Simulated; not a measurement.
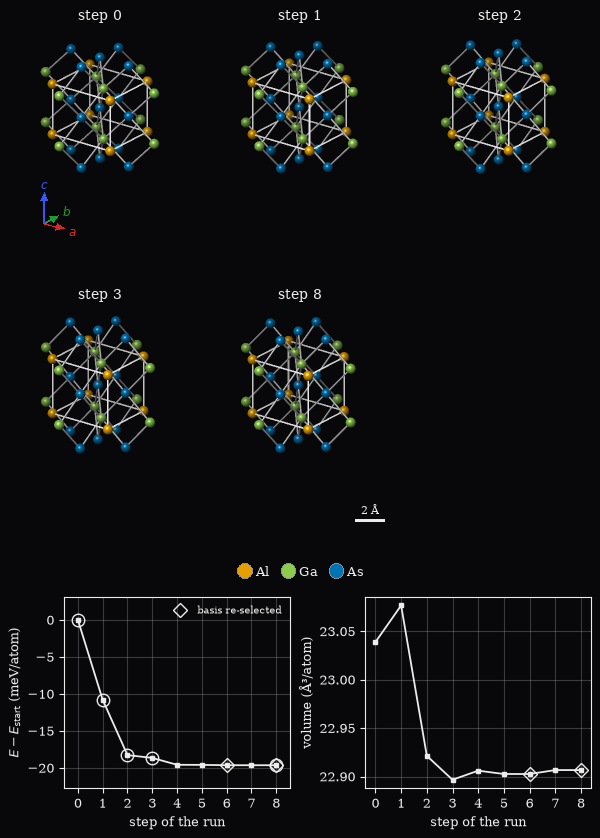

Frames of a relaxation of solid AlGa2As3 (a generated structure, set up in P6/mmm), marked on the history of the run. The picture is a ball-and-stick view of the cell of the calculation, seen slightly off an axis.

Theory: DFT PBE, scalar-relativistic, plane waves, PAW. Set-up: plane-wave cutoff 420 eV; k-point mesh 6 × 6 × 10; occupations gaussian; smearing width 0.1 eV; no spin polarisation; cell and atoms relaxed; force threshold 0.01 eV/Å; at most 80 steps.

### What happens along the run?

After 6 accepted moves (8 points after the start) the energy has fallen by 19.6 meV per atom. All forces vanish by symmetry, so only the cell relaxes. Pressure: 0.43 GPa at the start and 0.00 GPa at the end. The SCF was repeated twice at an unchanged geometry on a basis and grid sized afresh for the cell, which shifted the energy by less than 0.05 meV per atom at most. No atom moves by more than 0.005 Å relative to the cell. The volume changes by −0.6 %, with a = b 6.658 → 6.428 Å (−3.5 %), c 3.601 → 3.841 Å (+6.7 %). Some distances before and after: As–Ga 2.634 → 2.670 Å. Among the angles between lasting bonds that change: Ga–As–Ga 93.7° → 88.0°, Ga–As–Ga 86.3° → 92.0°, As–Ga–As 86.3° → 92.0°. The space group stays P6/mmm (No. 191). Energy changes below include the shifts from bases selected anew. From step 0 to 1: volume +0.2 %, energy −10.8 meV per atom. From step 1 to 2: volume −0.7 %, energy −7.5 meV per atom. From step 2 to 3: volume −0.1 %, energy −0.4 meV per atom. From step 3 to 8: energy −1.0 meV per atom.

```csv
step,"E − E(0), meV/atom","pressure, GPa","volume, Å³/atom",note
0,0.00,0.43,23.039,
1,-10.80,0.05,23.077,
2,-18.27,0.15,22.921,
3,-18.65,-0.13,22.897,
4,-19.57,-0.02,22.906,
5,-19.59,0.01,22.903,
6,-19.63,0.01,22.903,"same geometry, new basis"
7,-19.63,0.00,22.907,
8,-19.63,0.00,22.907,"same geometry, new basis"
```

Time and hardware: the PBE cell relaxation behind this (6 atoms in its input) took 5.5 min (wall time) on one thread of AMD EPYC (Zen 3), with a peak memory of 0.56 GiB. Command: `dft run input.yaml --threads 1 --pin off --max-ram 2560MiB --backend cpu --events-out ev --progress --plain --runs-dir out`. The host was shared, so the time is rough. The program was a development build.
